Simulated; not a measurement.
**TiSi₂: one change and its effect**

System: TiSi₂ (P6/mmm, 3 atoms in the cell).
Method of the first run: Kohn-Sham DFT of a periodic cell, HSE06 form with a typed share of exact exchange, built-in PAW, no spin polarisation.

The structure was built on a prototype by a generator; it need not be a known phase. Text and figures count atoms from 1; the logs count them from 0 in places.

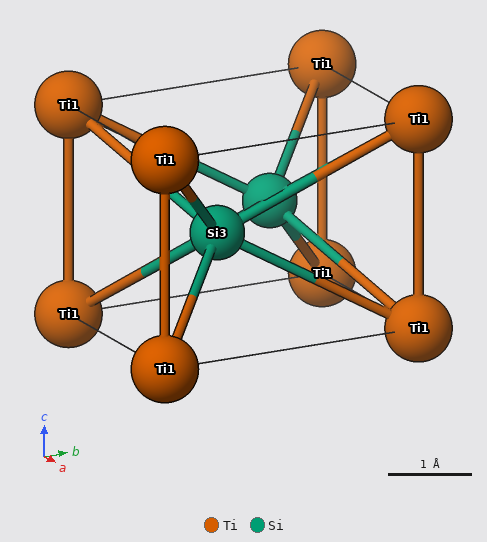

Figure 1. The structure (ball-and-stick view of the cell of the calculation, seen slightly off an axis; atoms are numbered from 1 in the order of the input). An atom can appear more than once, as a periodic image.

## The input, the first run
```yaml
crystal:
  lattice:
    - [4.37464, 0.0, 0.0]
    - [-2.18732, 3.78855, 0.0]
    - [0.0, 0.0, 2.56101]
  atoms:
    - { symbol: Ti, position: [0.0, 0.0, 0.0] }
    - { symbol: Si, position: [0.33333, 0.66667, 0.5] }
    - { symbol: Si, position: [0.66667, 0.33333, 0.5] }
hamiltonian:
  xc: { exchange: pbe, correlation: pbe, exx: { coeff: 0.25, omega: 0.2 } }
  pseudopotentials: { kind: paw }
kpoints:
  mp_grid: { grid: [4, 4, 5] }
scf:
  occupations: { method: fermi_dirac, width: 0.05 }
output:
  forces: true
  stress: true
  eigenvalues: true
```

Command:
```bash
dft run input.yaml --threads 2 --pin off --max-ram 5632MiB --backend cpu --events-out ev --progress --plain --runs-dir out
```

Hardware: 2 threads of Arm Neoverse V1, 24 GiB of memory available, shared host.

## Output, shortened to warnings, some set-up lines, iterations and results (the first run)
```
Warning: the atoms were moved onto the symmetric positions of the space group found under crystal.symmetry.tolerance 1.0e-5 (fractional; no operation is sought that the atoms, as they stand in a round, miss by more than twice it, and no atom is moved by as much as it), and the run uses the moved positions. Before a round's move an operation carried an atom to 4.37e-5 Å from where it should land, …
Warning: output.stress: scf.convergence.dr2_threshold = 1e-7 eV (the SCF's general default) is looser than the 3e-10 eV advised for a printed stress (1e-10 eV for each atom of the cell: 3). What an SCF threshold leaves in a stress goes as its square root, and in the free energy as the threshold itself, and one threshold admits the most on a small cell: of the crystals measured, under no hybrid …
Warning: output.stress: scf.exx.energy_threshold = 1e-6 eV is looser than the 3e-8 eV advised for a stress under a hybrid functional (1e-8 eV for each atom of the cell: 3). Every SCF of the exchange loop can meet its threshold on dr2 while the loop round them stops early: no threshold on dr2 bounds what that leaves in the stress. Set scf.exx.energy_threshold to 3e-8 eV or tighter. The threshold …
Basis set: ecut = 420 eV, 855 PW (Γ), exchange–correlation on 60×60×36 points (8 copies of the dense FFT grid, shifted against one another)
Symmetry: 24 space group operations
k-points: 12 of 80
Initial density: superposition of atomic densities (neutral atoms: chi_scale 0, normalization atom), corrected by the library's trained network
[...]
SCF iter   1: F=—  HF=-3771.848769 eV  |F-HF|=—  |Δ(HF+E_count)|=         —  Δρ=7.12e-3  dr2=1.37e-2  ethr=1.77e-3  ⟨swp⟩=5.8  Hψ=752  notcnv=0
SCF iter   2: F=—  HF=-3771.844626 eV  |F-HF|=—  |Δ(HF+E_count)|=   4.14e-3  Δρ=2.31e-3  dr2=2.52e-3  ethr=6.87e-5  ⟨swp⟩=4.4  Hψ=411  notcnv=0  defer=2
SCF iter   3: F=—  HF=-3771.844510 eV  |F-HF|=—  |Δ(HF+E_count)|=   1.16e-4  Δρ=5.66e-4  dr2=7.25e-5  ethr=4.76e-7  ⟨swp⟩=4.2  Hψ=697  notcnv=0  defer=1
SCF iter   4: F=—  HF=-3771.844526 eV  |F-HF|=—  |Δ(HF+E_count)|=   1.56e-5  Δρ=1.52e-4  dr2=4.00e-6  ethr=3.63e-7  ⟨swp⟩=3.1  Hψ=314  notcnv=0  defer=1
SCF iter   5: F=—  HF=-3771.844528 eV  |F-HF|=—  |Δ(HF+E_count)|=   2.77e-6  Δρ=1.92e-5  dr2=3.37e-7  ethr=2.00e-8  ⟨swp⟩=4.3  Hψ=385  notcnv=0
[... 19 lines ...]
SCF iter   4: F=—  HF=-3772.007201 eV  |F-HF|=—  |Δ(HF+E_count)|=   9.75e-7  Δρ=1.66e-5  dr2=9.36e-8  ethr=9.76e-8  ⟨swp⟩=2.7  Hψ=307  notcnv=0  defer=1
SCF iter   5: F=—  HF=-3772.007201 eV  |F-HF|=—  |Δ(HF+E_count)|=   1.56e-7  Δρ=8.79e-6  dr2=6.14e-8  ethr=2.64e-10  ⟨swp⟩=4.7  Hψ=593  notcnv=0
SCF iter   6: F=—  HF=-3772.007202 eV  |F-HF|=—  |Δ(HF+E_count)|=   6.03e-8  Δρ=6.03e-6  dr2=3.78e-8  ethr=9.54e-11  ⟨swp⟩=4.3  Hψ=447  notcnv=0  defer=1
SCF iter   7: F=-3772.007202 eV  HF=-3772.007202 eV  |F-HF|=9.90e-10  |Δ(HF+E_count)|=   1.90e-8  Δρ=2.33e-6  dr2=4.04e-9  ethr=9.39e-11  ⟨swp⟩=4.3  Hψ=388  notcnv=0  defer=1
SCF 3 converged in 7 iterations: F = -3772.007202 eV  dr2 = 4.04e-9
  Residual-converged pass: ⟨swp⟩=3.0  Hψ=343  notcnv=0  max |occ|·‖R‖ = 2.2e-6 eV (tolerance 2.4e-6 eV)  dr2=4.06e-9  dr2_onsite=4.11e-10  max |Δocc| = 3.2e-11
hybrid outer 2: dexx = +1.110e-5 eV, tail = 7.94e-8 eV, Δε = 4.87e-3 eV (about 2.00e-4 eV left of the loop's levels)
hybrid SCF converged: 2 outer / 18 inner (+8 warm-up), last move |dexx| = 1.11e-5 eV, tail = 7.94e-8 eV
Stability not checked: this state was not tested for a lower state beside it, because the functional holds exact exchange (a hybrid, or Hartree-Fock), whose exchange loop this test does not read (fock_operator; see scf.lower_state_search)
Free energy (F): -3772.007201 eV
Frozen-core exchange: fock
Harris-Foulkes:  -3772.007201 eV  (|F-HF|=9.90e-10)
Internal energy: -3771.976162 eV  (E = F + TS)
E sigma→0 (E₀):  -3771.991681 eV
Entropy (-TS):   -0.031039 eV (-10.346 meV/atom)
Fermi energy:    13.068515 eV
--- Per-component energies (eV) ---
  E_band       = -143.448771
  E_kinetic    = 360.243449
  E_local      = -1045.520713  (includes V_loc(G=0)·N_el)
  E_nonlocal   = 55.164732
  E_hartree    = 457.145625
  E_xc         = -171.435213
  E_vxc        = -177.625305  (∫ρ·V_xc dr)
  E_exx        = -51.147118  (= α·E_x^exact, valence–valence)
  E_paw        = -2061.480776  (= ΣΔE_a)
  E_vpaw       = -147.707409  (= ΣTr[D̂ρ^β])
  E_aug_tail   = 0.000132  (compensation charges beyond the density's cutoff)
  E_ewald      = -1314.655962
  E_core_change = -0.290320  (= ΣΔE_core)
  E_smearing   = -0.031039  (= −TS)
  E_closure    = 0.000000  (closes the sum)
  Σ components = -3772.007201   (vs F -3772.007201, Δ=0.00e0)
--- Forces (eV/Å), atoms counted from 1 ---
  atom   1  Ti     0.00000000    -0.00000000     0.00000000
  atom   2  Si    -0.00000000    -0.00000000     0.00000000
  atom   3  Si    -0.00000000     0.00000000    -0.00000000
  max |Σ_I F_I| component: 2.31e-17 eV/Å
--- Stress (GPa, compression-positive) ---
        2.970713       0.000000      -0.000000
        0.000000       2.970713      -0.000000
       -0.000000      -0.000000     -12.915856
  P = ⅓ Tr σ = -2.3248 GPa (-23.248 kbar)
```

The second run used a changed input.

## The two runs side by side

| quantity | the first run | the second run |
| --- | --- | --- |
| outcome | converged | converged |
| free energy per atom (eV) | −1257.3357 | −1257.2937 |
| energy per atom, smearing taken to zero (eV) | −1257.3306 | −1257.2884 |
| gap on the mesh (eV) | 0.00 | 0.00 |
| pressure (GPa) | −2.32 | −0.89 |
| largest force (eV/Å) | 0.000 | 0.000 |
| SCF iterations | 26 | 21 |
| irreducible k-points | 12 | 12 |
| plane waves at Γ | 855 | 855 |
| wall time (shared host) | 11 s | 10 s |

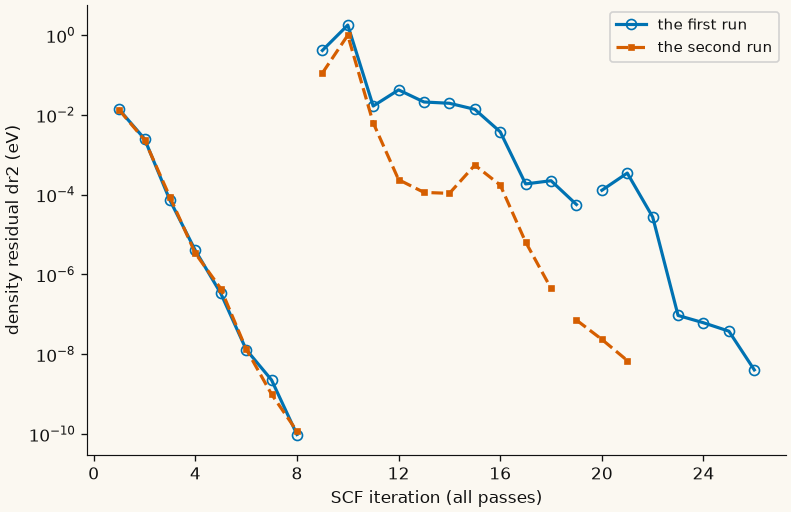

Figure 2. Convergence of the two runs: density residual dr2 against the SCF iteration. A break in a curve parts two SCF passes. The first run takes 26 iterations in all, and the second run takes 21.

Which change of the input explains these differences?

The change (lines with − go, lines with + come):
```diff
-  xc: { exchange: pbe, correlation: pbe, exx: { coeff: 0.25, omega: 0.2 } }
+  xc: { exchange: pbe, correlation: pbe, exx: { coeff: 0.1, omega: 0.2 } }
```

The total energies belong to different methods, so their difference says nothing on which is more stable or more accurate. The pressure goes from −2.32 to −0.89 GPa. The SCF takes 21 iterations against 26.

## Output, shortened to warnings, some set-up lines, iterations and results (the second run)
```
Warning: the atoms were moved onto the symmetric positions of the space group found under crystal.symmetry.tolerance 1.0e-5 (fractional; no operation is sought that the atoms, as they stand in a round, miss by more than twice it, and no atom is moved by as much as it), and the run uses the moved positions. Before a round's move an operation carried an atom to 4.37e-5 Å from where it should land, …
Warning: output.stress: scf.convergence.dr2_threshold = 1e-7 eV (the SCF's general default) is looser than the 3e-10 eV advised for a printed stress (1e-10 eV for each atom of the cell: 3). What an SCF threshold leaves in a stress goes as its square root, and in the free energy as the threshold itself, and one threshold admits the most on a small cell: of the crystals measured, under no hybrid …
Warning: output.stress: scf.exx.energy_threshold = 1e-6 eV is looser than the 3e-8 eV advised for a stress under a hybrid functional (1e-8 eV for each atom of the cell: 3). Every SCF of the exchange loop can meet its threshold on dr2 while the loop round them stops early: no threshold on dr2 bounds what that leaves in the stress. Set scf.exx.energy_threshold to 3e-8 eV or tighter. The threshold …
Basis set: ecut = 420 eV, 855 PW (Γ), exchange–correlation on 60×60×36 points (8 copies of the dense FFT grid, shifted against one another)
Symmetry: 24 space group operations
k-points: 12 of 80
Initial density: superposition of atomic densities (neutral atoms: chi_scale 0, normalization atom), corrected by the library's trained network
[...]
SCF iter   1: F=—  HF=-3771.849548 eV  |F-HF|=—  |Δ(HF+E_count)|=         —  Δρ=7.12e-3  dr2=1.34e-2  ethr=1.77e-3  ⟨swp⟩=5.8  Hψ=751  notcnv=0
SCF iter   2: F=—  HF=-3771.845429 eV  |F-HF|=—  |Δ(HF+E_count)|=   4.12e-3  Δρ=2.28e-3  dr2=2.37e-3  ethr=6.70e-5  ⟨swp⟩=4.2  Hψ=414  notcnv=0  defer=5
SCF iter   3: F=—  HF=-3771.845331 eV  |F-HF|=—  |Δ(HF+E_count)|=   9.77e-5  Δρ=6.03e-4  dr2=8.74e-5  ethr=6.01e-7  ⟨swp⟩=4.0  Hψ=690  notcnv=0
SCF iter   4: F=—  HF=-3771.845348 eV  |F-HF|=—  |Δ(HF+E_count)|=   1.70e-5  Δρ=1.41e-4  dr2=3.38e-6  ethr=4.37e-7  ⟨swp⟩=3.0  Hψ=312  notcnv=0
SCF iter   5: F=—  HF=-3771.845351 eV  |F-HF|=—  |Δ(HF+E_count)|=   2.74e-6  Δρ=2.22e-5  dr2=4.43e-7  ethr=1.69e-8  ⟨swp⟩=4.5  Hψ=393  notcnv=0
[... 14 lines ...]
SCF 2 stopped early in 10 iterations: F = -3771.881228 eV  dr2 = 4.47e-7
SCF iter   1: F=—  HF=-3771.881208 eV  |F-HF|=—  |Δ(HF+E_count)|=         —  Δρ=1.15e-5  dr2=7.17e-8  ethr=5.29e-8  ⟨swp⟩=3.9  Hψ=388  notcnv=0
SCF iter   2: F=—  HF=-3771.881208 eV  |F-HF|=—  |Δ(HF+E_count)|=   9.77e-8  Δρ=9.19e-6  dr2=2.35e-8  ethr=1.64e-10  ⟨swp⟩=4.5  Hψ=452  notcnv=0  defer=1
SCF iter   3: F=-3771.881208 eV  HF=-3771.881208 eV  |F-HF|=5.28e-9  |Δ(HF+E_count)|=   2.99e-9  Δρ=3.11e-6  dr2=6.95e-9  ethr=1.05e-10  ⟨swp⟩=3.0  Hψ=321  notcnv=0  defer=1
SCF 3 converged in 3 iterations: F = -3771.881208 eV  dr2 = 6.95e-9
  Residual-converged pass: ⟨swp⟩=3.1  Hψ=374  notcnv=0  max |occ|·‖R‖ = 2.2e-6 eV (tolerance 2.4e-6 eV)  dr2=8.04e-9  dr2_onsite=3.56e-10  max |Δocc| = 7.7e-11
hybrid outer 2: dexx = +1.095e-7 eV, tail = 1.46e-8 eV, Δε = 5.98e-4 eV (about 4.99e-5 eV left of the loop's levels)
hybrid SCF converged: 2 outer / 13 inner (+8 warm-up), last move |dexx| = 1.10e-7 eV, tail = 1.46e-8 eV
Stability not checked: this state was not tested for a lower state beside it, because the functional holds exact exchange (a hybrid, or Hartree-Fock), whose exchange loop this test does not read (fock_operator; see scf.lower_state_search)
Free energy (F): -3771.881208 eV
Frozen-core exchange: fock
Harris-Foulkes:  -3771.881208 eV  (|F-HF|=5.28e-9)
Internal energy: -3771.849289 eV  (E = F + TS)
E sigma→0 (E₀):  -3771.865248 eV
Entropy (-TS):   -0.031919 eV (-10.640 meV/atom)
Fermi energy:    13.044347 eV
--- Per-component energies (eV) ---
  E_band       = -122.304945
  E_kinetic    = 360.224178
  E_local      = -1049.673751  (includes V_loc(G=0)·N_el)
  E_nonlocal   = 57.339556
  E_hartree    = 459.398236
  E_xc         = -195.279448
  E_vxc        = -203.095769  (∫ρ·V_xc dr)
  E_exx        = -20.435763  (= α·E_x^exact, valence–valence)
  E_paw        = -2068.649188  (= ΣΔE_a)
  E_vpaw       = -165.021383  (= ΣTr[D̂ρ^β])
  E_aug_tail   = 0.000132  (compensation charges beyond the density's cutoff)
  E_ewald      = -1314.655962
  E_core_change = -0.117279  (= ΣΔE_core)
  E_smearing   = -0.031919  (= −TS)
  E_closure    = 0.000001  (closes the sum)
  Σ components = -3771.881208   (vs F -3771.881208, Δ=0.00e0)
--- Forces (eV/Å), atoms counted from 1 ---
  atom   1  Ti     0.00000000     0.00000000     0.00000000
  atom   2  Si    -0.00000000    -0.00000000     0.00000000
  atom   3  Si    -0.00000000     0.00000000    -0.00000000
  max |Σ_I F_I| component: 1.85e-17 eV/Å
--- Stress (GPa, compression-positive) ---
        1.840097      -0.000000      -0.000000
       -0.000000       1.840097      -0.000000
       -0.000000      -0.000000      -6.340649
  P = ⅓ Tr σ = -0.8868 GPa (-8.868 kbar)
```

For both runs: Warnings: the exchange loop's threshold is looser than advised for the stress; the SCF threshold is looser than advised for the printed stress; the structure was made exactly symmetric. The k-point mesh may be coarse for a cell of this size, so the results may not be converged.
